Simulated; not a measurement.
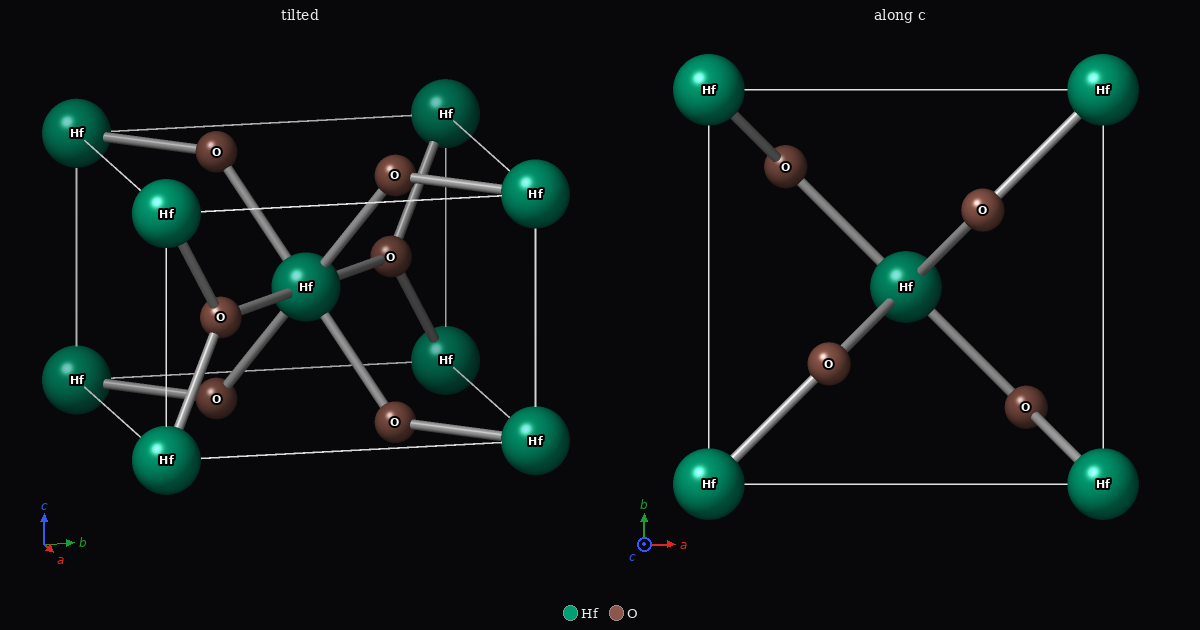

View slightly off an axis and along the c axis, drawn as a ball-and-stick model. The lines enclose the conventional unit cell; boundary atoms appear with their images.

HfO₂, rutile, space group P4_2/mnm (No. 136), a = 4.838 Å, b = 4.838 Å, c = 3.220 Å, α = 90.00°, β = 90.00°, γ = 90.00°. The model was built from a structure type filled with these elements by a generator (whether the compound takes this form wasn't checked). Earlier steps of the study may have refined or changed the cell and positions. The program was used for an electronic-structure calculation on it.

This one geometry was computed with an electronic-structure code (DFT, plane waves, PAW) at six levels of theory: PBE0, LDA, r2SCAN, PBE with spin-orbit coupling, HSE06 and dielectric-dependent PBE0 (fraction 1/eps_inf of PBE). It was relaxed beforehand with r2SCAN.

### Which level gives the highest pressure at this volume, and what does that say about its equilibrium volume?

Highest: PBE with spin-orbit coupling (4.7 GPa), which points to the largest equilibrium volume. Lowest, with the smallest volume: LDA (-7.1 GPa). Levels within 0.5 GPa of each other can't be told apart.

### How does the band gap change with the level of theory?

LDA: a gap of 3.77 eV, direct; PBE with spin-orbit coupling: a gap of 3.97 eV, direct; r2SCAN: a gap of 4.53 eV, direct; HSE06: a gap of 5.63 eV, direct; dielectric-dependent PBE0 (fraction 1/eps_inf of PBE): a gap of 6.03 eV, direct; PBE0: a gap of 6.40 eV, direct.

### Collect the results in a table.

| level | cutoff (eV) | k-mesh of the run's cell | gap (eV) | pressure (GPa) |
| --- | --- | --- | --- | --- |
| PBE0 | 420 | 4×4×4 | 6.40 | 0.4 |
| LDA | 420 | 6×6×8 | 3.77 | -7.1 |
| r2SCAN | 500 | 6×6×8 | 4.53 | 0.0 |
| PBE with spin-orbit coupling | 420 | 6×6×8 | 3.97 | 4.7 |
| HSE06 | 420 | 4×4×4 | 5.63 | 0.3 |
| dielectric-dependent PBE0 (fraction 1/eps_inf of PBE) | 420 | 4×4×4 | 6.03 | 1.0 |

Gaps are taken on the k-mesh, the band path or extra points of each run.

Timing: 6 timed runs behind this (inputs of 6 atoms) took 4.5 s to 1.8 min of wall time each (median 47 s), on 2 threads of AMD EPYC 7R13 (Zen 3), plus one NVIDIA H100 GPU for 4 of the runs. For example: LDA single point, 4.5 s on 2 threads; r2SCAN single point, 7.6 s on 2 threads; HSE06 single point, 61 s on one NVIDIA H100 GPU, with 2 threads; PBE0 single point, 63 s on one NVIDIA H100 GPU, with 2 threads. This isn't a like-for-like benchmark. The hosts were shared, so the times are rough. The program was a development build.
